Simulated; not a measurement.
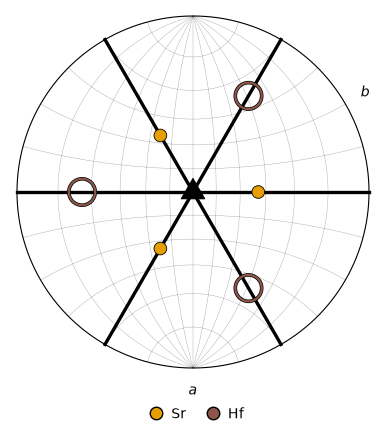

Crystal: SrHfN2, the end point of a relaxation with DFT, r2SCAN, plane waves, PAW; the starting structure was generated, so it need not be a known form of this composition. Directions from one nitrogen atom at (0, 0, 0.731) to its bonded neighbours, in stereographic projection down c (filled: above the plane of the page or in it, open: below). Symmetry computed with spglib at a tolerance of 0.002 Å; standard conventional cell.

Neighbours are counted up to 3.25 Å for Sr, 2.75 Å for Hf. The symmetry elements of the site are drawn in: heavy lines are mirror planes (a heavy rim: a mirror in the plane of the page); lens, triangle, square and hexagon are 2-, 3-, 4- and 6-fold axes, a lens in an open square is −4, a triangle in an open hexagon −6; thin dashed diameters join the ends of axes that lie in the page; a small open circle marks inversion.

```cif
data_structure
_symmetry_space_group_name_H-M 'P 1'
_symmetry_Int_Tables_number 1
_cell_length_a 3.3595
_cell_length_b 3.3595
_cell_length_c 36.2850
_cell_angle_alpha 90.000
_cell_angle_beta 90.000
_cell_angle_gamma 120.000
_cell_volume 354.66
loop_
_atom_site_label
_atom_site_type_symbol
_atom_site_fract_x
_atom_site_fract_y
_atom_site_fract_z
_atom_site_occupancy
Sr1 Sr 0.00000 0.00000 0.87370 1
Sr2 Sr 0.33333 0.66667 0.79297 1
Hf1 Hf 0.66667 0.33333 0.70529 1
Hf2 Hf 0.66667 0.33333 0.96138 1
N1 N 0.66667 0.33333 0.83333 1
N2 N 0.00000 0.00000 0.73082 1
N3 N 0.00000 0.00000 0.00000 1
N4 N 0.33333 0.66667 0.93585 1
Sr3 Sr 0.66667 0.33333 0.20703 1
Sr4 Sr 0.00000 0.00000 0.12630 1
Hf3 Hf 0.33333 0.66667 0.03862 1
Hf4 Hf 0.33333 0.66667 0.29471 1
N5 N 0.33333 0.66667 0.16667 1
N6 N 0.66667 0.33333 0.06415 1
N7 N 0.66667 0.33333 0.33333 1
N8 N 0.00000 0.00000 0.26918 1
Sr5 Sr 0.33333 0.66667 0.54037 1
Sr6 Sr 0.66667 0.33333 0.45963 1
Hf5 Hf 0.00000 0.00000 0.37195 1
Hf6 Hf 0.00000 0.00000 0.62805 1
N9 N 0.00000 0.00000 0.50000 1
N10 N 0.33333 0.66667 0.39749 1
N11 N 0.33333 0.66667 0.66667 1
N12 N 0.66667 0.33333 0.60251 1
```

Q: How many neighbours are there, and at what angles?

A: 6: 3 Hf at 2.15 Å, 3 Sr at 2.97 Å. Angles between bonds: 69° (3×), 92° (6×), 103° (3×), 156° (3×).

Q: What is the site's symmetry in the crystal?

A: Point group 3m (C3v), order 6: one threefold axis, three mirror planes. In No. 166, R-3m, hexagonal axes this is Wyckoff position 6c.

Timing: the r2SCAN relaxation behind this (8 atoms in its input) took 1.8 min on 2 threads of AMD EPYC 7R13 (Zen 3), with a peak memory of 1.1 GiB. The command was `dft run input.yaml --threads 2 --pin off --max-ram 20275MiB --backend cpu --events-out ev --progress --plain --runs-dir out`. The host was shared, and the program was a development build.
